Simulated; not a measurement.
CdTe (space group P4/nmm, No. 129): coordinates from a relaxation with DFT PBE, scalar-relativistic, plane waves, PAW; the starting structure was generated, so it need not be a known form of this composition.

```
CELL_PARAMETERS angstrom
4.70228 0.00000 0.00000
0.00000 4.70228 0.00000
0.00000 0.00000 6.49345
ATOMIC_POSITIONS crystal
Cd 0.00000 0.00000 0.00000
Cd 0.50000 0.50000 0.00000
Te 0.50000 0.00000 0.73053
Te 0.00000 0.50000 0.26947
```

Describe how the polyhedra about Cd are linked (bonds: Cd–Te below 3.3 Å).

Cd: CdTe4 tetrahedron, sharing corners with four neighbours and edges with four neighbours.

They form layers of corner- and edge-sharing tetrahedra parallel to (001).

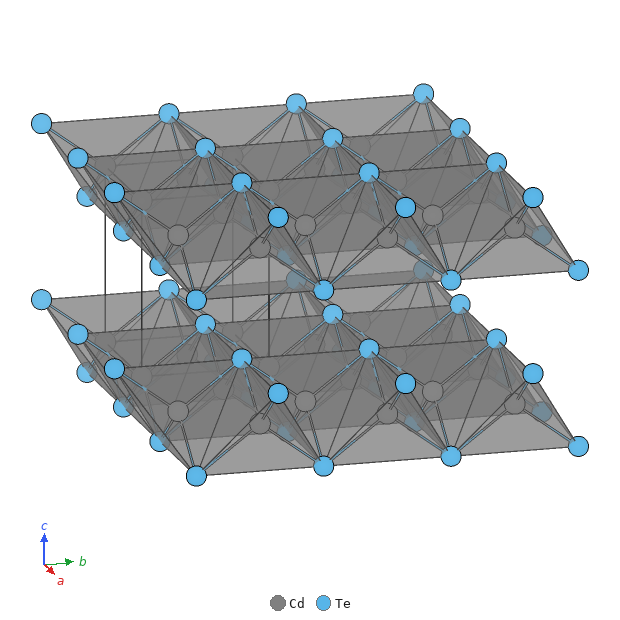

Polyhedra are drawn about Cd (bonds: Cd–Te below 3.3 Å); other atoms are plain spheres.

The PBE cell relaxation behind this (4 atoms in its input) needed 76 s of wall time on one thread of Arm Neoverse V2, with a peak memory of 0.47 GiB. The host was shared, so the time is rough. The program was a development build.
